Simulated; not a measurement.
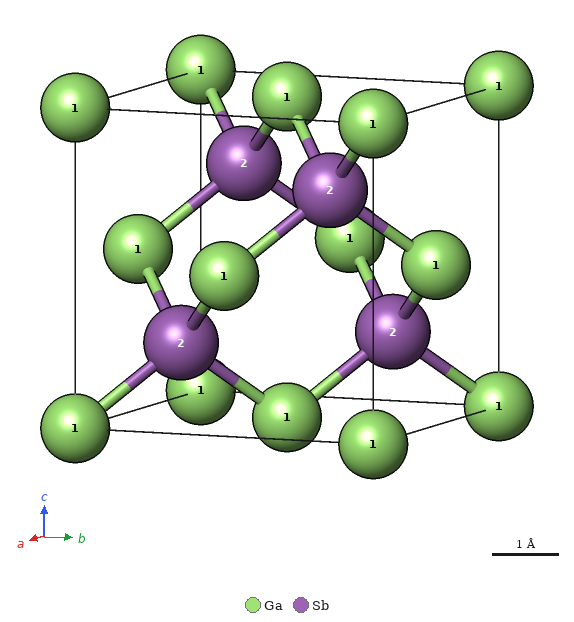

**Figure 1.** The structure (ball-and-stick view of the cell 4 times as large as that of the calculation, set on its symmetry axes, seen slightly off an axis; atoms are numbered from 1 in the order of the input). An atom can appear more than once, as a periodic image. Near neighbours in the periodic cell (some may lie outside the picture): Ga has 4 Sb at 2.15 Å; Sb has 4 Ga at 2.15 Å.

**Band-structure calculation, with input and output: GaSb**

The run: band-structure calculation of GaSb (F-43m, 2 atoms in the cell). Method and program: DFT, LDA, PAW with the program's default frozen-core files, scalar-relativistic, no spin polarisation.

Its volume is 0.55 times that of the source entry. It belongs to a series of runs on one base structure; here: volume scaled by 0.55, PAW files. Figures and captions count atoms from 1; the log counts them from 0 in places.

**Input file**
```yaml
crystal:
  lattice:
    - [0.0, 2.4784221574, 2.4784221574]
    - [2.4784221574, 0.0, 2.4784221574]
    - [2.4784221574, 2.4784221574, 0.0]
  atoms:
    - { symbol: Ga, position: [0.0, 0.0, 0.0] }
    - { symbol: Sb, position: [0.25, 0.25, 0.25] }
kpoints:
  mp_grid: { grid: [11, 11, 11] }
  band_path:
    path:
      - [0.0, 0.0, 0.0]
      - [-0.5, -0.5, 0.0]
      - [-0.375, -0.375, 0.25]
      - [-0.375, 0.0, 0.375]
      - [0.0, 0.0, 0.0]
      - [0.0, 0.0, 0.5]
      - [-0.5, -0.25, 0.25]
      - [-0.5, -0.5, 0.0]
    npoints: 8
scf:
  occupations: { method: fermi_dirac, width: 0.1 }
hamiltonian:
  xc: lda
  pseudopotentials: { kind: paw }
output:
  forces: true
  stress: true
  eigenvalues: true
  populations: true
  dos: { projected: true, de: 0.2, e_range: [-14, 8] }
  write_density: true
  write_potential: true
  elf: true
  volumetric_format: npy
```

Hardware: 1 thread of Arm Neoverse V1, 24 GiB of memory available, shared host.

Launched with:
```bash
dft run input.yaml --threads 1 --pin off --max-ram 2048MiB --backend cpu --events-out ev --progress --plain --runs-dir out
```

**Output**
```
Engine: dft, aarch64-unknown-linux-gnu
Pseudopotentials: kind: paw
Pseudopotential: Ga, paw, valence charge 13, recommended cutoff 420 eV (normal), Ga.paw
Pseudopotential: Sb, paw, valence charge 15, recommended cutoff 420 eV (normal), Sb.paw
Functional definition: SPW92
  exchange = slater_x
  correlation = pw_c
Crystal: 2 atoms, lattice volume = 30.448 Å³
Basis set: ecut = 420 eV, 609 PW (Γ)
Bands: 18, of which v1, the nominal top of the filled ones, is band 14 counted from 1 (13 counted from 0)
Symmetry: 24 space group operations
Space group: F-43m (ITA 216), of the structure as read, at distance tolerance 3.1e-5 Å
k-points: 56 of 1331 (time reversal used)
Non-local potential: Ga, projectors of the file, l = 0: 2, l = 1: 2, l = 2: 3, l = 3: 1
Non-local potential: Sb, projectors of the file, l = 0: 2, l = 1: 2, l = 2: 2, l = 3: 2
PAW form: soft (Blöchl's): semilocal exchange-correlation on the pseudo side does not see the compensation charge
PAW frozen core: Ga, regenerated for the run's functional, and the local potential with it (the file was generated under x = pbe(κ = 0.804, μ = 0.2195149727645171), c = pbe(β = 0.06672455060314922))
PAW frozen core: Sb, regenerated for the run's functional, and the local potential with it (the file was generated under x = pbe(κ = 0.804, μ = 0.2195149727645171), c = pbe(β = 0.06672455060314922))
PAW one-centre angular grid: Ga, 590 points (default); XC on 64 Gauss nodes
PAW one-centre angular grid: Sb, 590 points (default); XC on 64 Gauss nodes
Initial density: superposition of atomic densities (neutral atoms: chi_scale 0, normalization atom), corrected by the library's trained network
Initial wavefunctions: pseudopotential atomic-orbital guess
Functional: x = slater, c = lda
SCF iter   1: F=—  HF=-10037.191753 eV  |F-HF|=—  |Δ(HF+E_count)|=         —  Δρ=8.61e-3  dr2=1.45e-2  ethr=1.77e-3  ⟨swp⟩=5.4  Hψ=4860  notcnv=0
preconditioner: auto → Kerker (q_TF=auto, 2.690 Å⁻¹)  [metal: Δε(μ)=0.118 eV  Ē_g=24.602 eV  σ=0.100 eV  W_gap=0.28  n_scr=14 (ndim 8)  ℏωp=35.6 eV  f_vac=0.000  D(μ)=0.25/eV (n_scr^D=0)]
SCF iter   2: F=—  HF=-10037.186358 eV  |F-HF|=—  |Δ(HF+E_count)|=   5.39e-3  Δρ=4.32e-3  dr2=4.65e-3  ethr=5.19e-5  ⟨swp⟩=2.5  Hψ=2076  notcnv=0
SCF iter   3: F=—  HF=-10037.184388 eV  |F-HF|=—  |Δ(HF+E_count)|=   1.97e-3  Δρ=1.04e-3  dr2=4.81e-4  ethr=1.66e-5  ⟨swp⟩=2.0  Hψ=1788  notcnv=0
SCF iter   4: F=—  HF=-10037.184265 eV  |F-HF|=—  |Δ(HF+E_count)|=   1.24e-4  Δρ=6.01e-4  dr2=5.50e-5  ethr=1.72e-6  ⟨swp⟩=2.0  Hψ=1511  notcnv=0
SCF iter   5: F=—  HF=-10037.184220 eV  |F-HF|=—  |Δ(HF+E_count)|=   4.42e-5  Δρ=1.89e-4  dr2=1.16e-5  ethr=1.96e-7  ⟨swp⟩=2.0  Hψ=1498  notcnv=0
SCF iter   6: F=—  HF=-10037.184219 eV  |F-HF|=—  |Δ(HF+E_count)|=   1.57e-6  Δρ=4.84e-5  dr2=7.30e-7  ethr=4.16e-8  ⟨swp⟩=2.2  Hψ=1544  notcnv=0
SCF iter   7: F=-10037.184219 eV  HF=-10037.184219 eV  |F-HF|=3.73e-9  |Δ(HF+E_count)|=   4.56e-8  Δρ=1.71e-5  dr2=8.02e-8  ethr=3.57e-10  ⟨swp⟩=6.5  Hψ=6453  notcnv=0
SCF 1 converged in 7 iterations: F = -10037.184219 eV  dr2 = 8.02e-8
  greatest PAW one-centre occupation: 1.000 electrons in one spin orbital (limit 2), on the Sb atom at site 1 (counted from 0), in its partial waves of l = 2
```

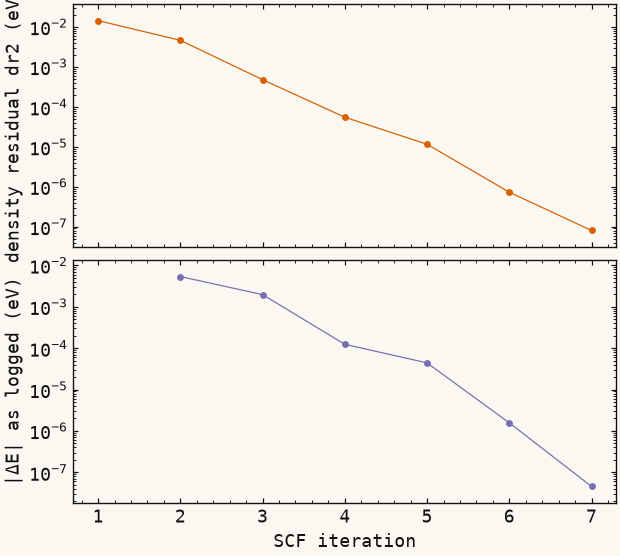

**Figure 2.** Convergence of the self-consistent field: density residual dr2 and size of the energy change against the SCF iteration. The residual falls at every step.

```
NSCF: frozen V_eff on 57 k-points
SCF converged after 7 iterations
Free energy (F): -10037.184219 eV
Harris-Foulkes:  -10037.184219 eV  (|F-HF|=3.73e-9)
Internal energy: -10037.176147 eV  (E = F + TS)
E sigma→0 (E₀):  -10037.180183 eV
Entropy (-TS):   -0.008071 eV (-4.036 meV/atom)
Fermi energy:    18.558013 eV
--- Per-component energies (eV) ---
  E_band       = -23.546001
  E_kinetic    = 350.779895
  E_local      = -3008.430593  (includes V_loc(G=0)·N_el)
  E_nonlocal   = 795.838098
  E_hartree    = 1456.278961
  E_xc         = -219.861193
  E_vxc        = -172.565607  (∫ρ·V_xc dr)
  E_paw        = -6335.941321  (= ΣΔE_a)
  E_vpaw       = -901.718149  (= ΣTr[D̂ρ^β])
  E_aug_tail   = -0.000104  (compensation charges beyond the density's cutoff)
  E_ewald      = -3078.127195
  E_core_change = 2.287303  (= ΣΔE_core)
  E_smearing   = -0.008071  (= −TS)
  E_closure    = -0.000000  (closes the sum)
  Σ components = -10037.184219   (vs F -10037.184219, Δ=0.00e0)
--- Forces (eV/Å), atoms counted from 1 ---
  atom   1  Ga     0.00000000    -0.00000000     0.00000000
  atom   2  Sb    -0.00000000    -0.00000000    -0.00000000
  max |Σ_I F_I| component: 9.25e-17 eV/Å
--- Stress (GPa, compression-positive) ---
      130.224136      -0.000000      -0.000000
       -0.000000     130.224136       0.000000
       -0.000000       0.000000     130.224136
  P = ⅓ Tr σ = 130.2241 GPa (1302.241 kbar)
--- Band table (eV; the first three rows and the last of 56) ---
  k-point 0: bands = ["-12.1126", "-12.1126", "-12.1126", "-11.9525", "-11.9525", "0.8622", "0.8622", "0.8622", "1.0552", "1.1253", "1.1253", "19.1817", "19.1817", "19.1817", "21.2525", "21.2525", "21.2525", "23.6925"]
  k-point 1: bands = ["-12.1124", "-12.1101", "-12.1101", "-11.9515", "-11.9515", "0.7837", "0.8691", "0.8691", "1.1230", "1.1230", "1.2840", "17.3381", "18.6978", "18.6978", "21.6992", "21.8029", "21.8029", "24.4494"]
  k-point 2: bands = ["-12.1122", "-12.1037", "-12.1037", "-11.9487", "-11.9487", "0.7048", "0.8868", "0.8868", "1.1176", "1.1176", "1.8153", "14.6368", "17.9051", "17.9051", "21.5669", "22.5995", "22.5995", "25.3457"]
  k-point 55: bands = ["-12.1094", "-12.0938", "-12.0485", "-11.9597", "-11.9190", "0.5759", "0.9419", "1.0153", "1.0700", "1.1168", "7.0476", "8.6895", "11.1621", "12.3849", "22.0828", "23.8943", "25.0196", "25.1506"]
--- Löwdin populations: 2 sites ---
  site symbol       q [e]
     0     Ga     13.5691
     1     Sb     14.3646
  spilling = 0.002369 (of n_electrons = 28.000000)
```

**File populations.tsv**
```
# site	symbol	l	j	q
# orbitals = lowdin
# n_electrons = 28.000000
# spilling = 0.002369
0	Ga	0_4S	-	1.024566
0	Ga	1_4P	-	2.592450
0	Ga	2_3D	-	9.952097
1	Sb	0_5S	-	1.086151
1	Sb	1_5P	-	3.308098
1	Sb	2_4D	-	9.970305
```

**File rho_z.tsv**
```
# z_ang	rho[e/angstrom^3]
# format = dft-planar-average/11
# lattice	0.000000000	2.478422157	2.478422157
# lattice	2.478422157	0.000000000	2.478422157
# lattice	2.478422157	2.478422157	0.000000000
# sites	2
# site	31	0.000000000	0.000000000	0.000000000
# site	51	1.239211079	1.239211079	1.239211079
0.000000	1.941462e0
0.146042	1.850733e0
0.292085	1.579961e0
0.438127	1.418934e0
0.584170	1.454596e0
0.730212	1.565130e0
0.876255	1.588694e0
1.022297	1.447746e0
1.168339	1.175879e0
1.314382	8.677427e-1
1.460424	6.081022e-1
1.606467	4.312062e-1
1.752509	3.269223e-1
1.898552	2.695323e-1
2.044594	2.381261e-1
2.190636	2.227822e-1
2.336679	2.208370e-1
2.482721	2.332733e-1
2.628764	2.646681e-1
2.774806	3.285273e-1
2.920849	4.624811e-1
3.066891	7.321503e-1
3.212933	1.173554e0
3.358976	1.667525e0
```

**File v_z.tsv**
```
# z_ang	v_es[eV]	v_tot[eV]
# format = dft-planar-average/11
# xc	lda
# density_cutoff_ev	1680
# datasets	Ga=:simpson_from_first_knot:soft:shift=-2981024	Sb=:simpson_from_first_knot:soft:shift=-2821947
# lattice	0.000000000	2.478422157	2.478422157
# lattice	2.478422157	0.000000000	2.478422157
# lattice	2.478422157	2.478422157	0.000000000
# sites	2
# site	31	0.000000000	0.000000000	0.000000000
# site	51	1.239211079	1.239211079	1.239211079
0.000000	5.343313e0	-8.144914e0
0.146042	4.136518e0	-9.799347e0
0.292085	3.375554e0	-1.090227e1
0.438127	3.082173e0	-1.139423e1
0.584170	3.246725e0	-1.126023e1
0.730212	3.851901e0	-1.051903e1
0.876255	4.845451e0	-9.239644e0
1.022297	6.082107e0	-7.579596e0
1.168339	7.342669e0	-5.766205e0
1.314382	8.519178e0	-3.930546e0
1.460424	9.722463e0	-2.010935e0
1.606467	1.106239e1	3.193914e-2
1.752509	1.253306e1	2.119620e0
1.898552	1.402495e1	4.094144e0
2.044594	1.530811e1	5.707357e0
2.190636	1.611232e1	6.682569e0
2.336679	1.621973e1	6.795048e0
2.482721	1.560739e1	6.018514e0
2.628764	1.450358e1	4.582289e0
2.774806	1.317669e1	2.764542e0
2.920849	1.177814e1	7.526877e-1
3.066891	1.027768e1	-1.419095e0
3.212933	8.617019e0	-3.740145e0
3.358976	6.900019e0	-6.059700e0
```

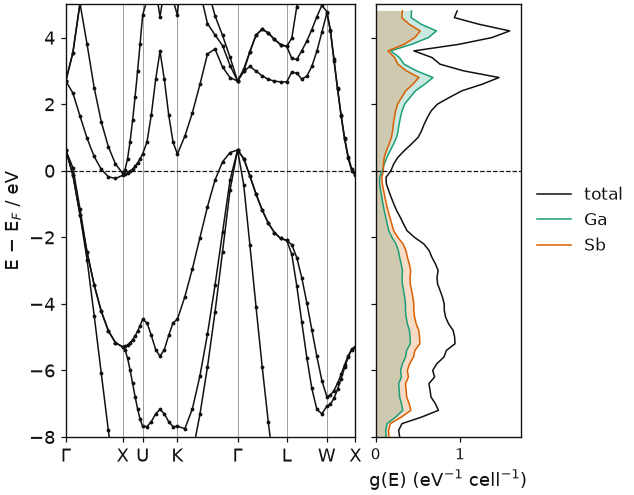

**Figure 3.** Band structure along Γ–X–U–K–Γ–L–W–X and density of states (projected on Löwdin-orthogonalised atomic shells), with energies from the Fermi level. Bands cross the Fermi level: a metal at this level of theory.

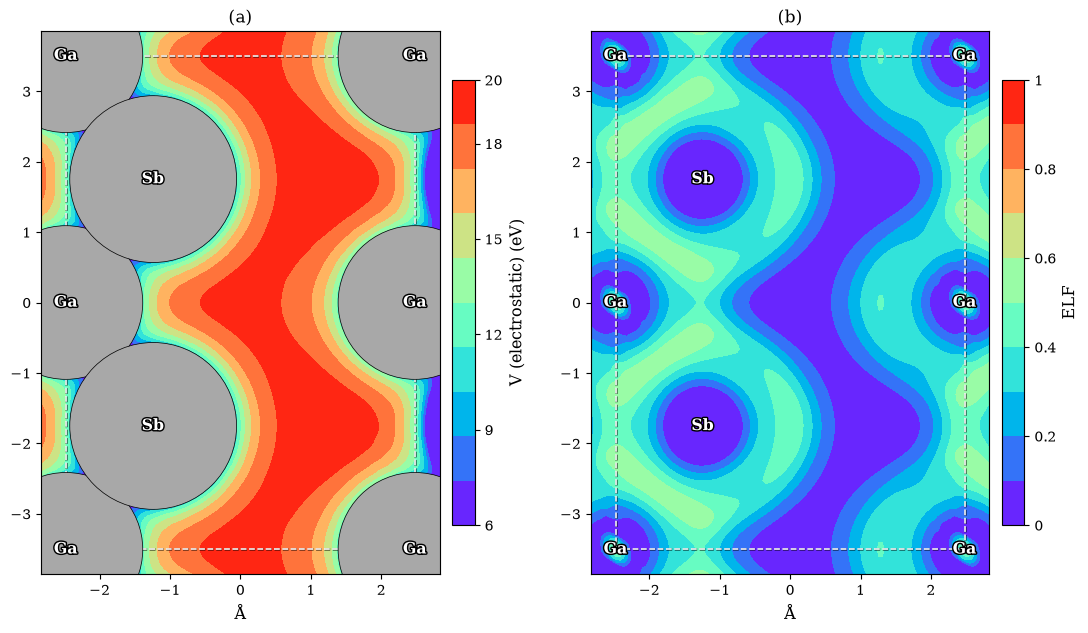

**Figure 4.** (a) electrostatic potential energy of an electron; (b) electron localisation function on the (011) plane of the conventional cell. Grey discs, where drawn, cover atomic cores. The strong features right at Ga lie inside the PAW spheres (semicore, d or f shells) and say nothing about bonding. Outside the cores the potential energy rises away from the atoms and is highest about 2.1 Å from the nearest atoms; outside the discs it spans about 13 eV, and its zero is arbitrary. In a PAW calculation such maps are meaningful between the atoms, not at the nuclei.

**Summary**

- outcome: converged
- space group (tolerance 0.01 Å): F-43m (216)
- electrons treated: 28
- free energy: −10037.1842 eV
- Fermi energy: 18.558 eV
- pressure: 130.22 GPa
- electronic character: metal
- largest force (length of the vector): under 0.001 eV/Å
- wall time: 6.3 s
- peak memory: 0.32 GiB

**Remarks**

The cell is under a pressure of 130 GPa at this level, so it is not at its volume of zero pressure.
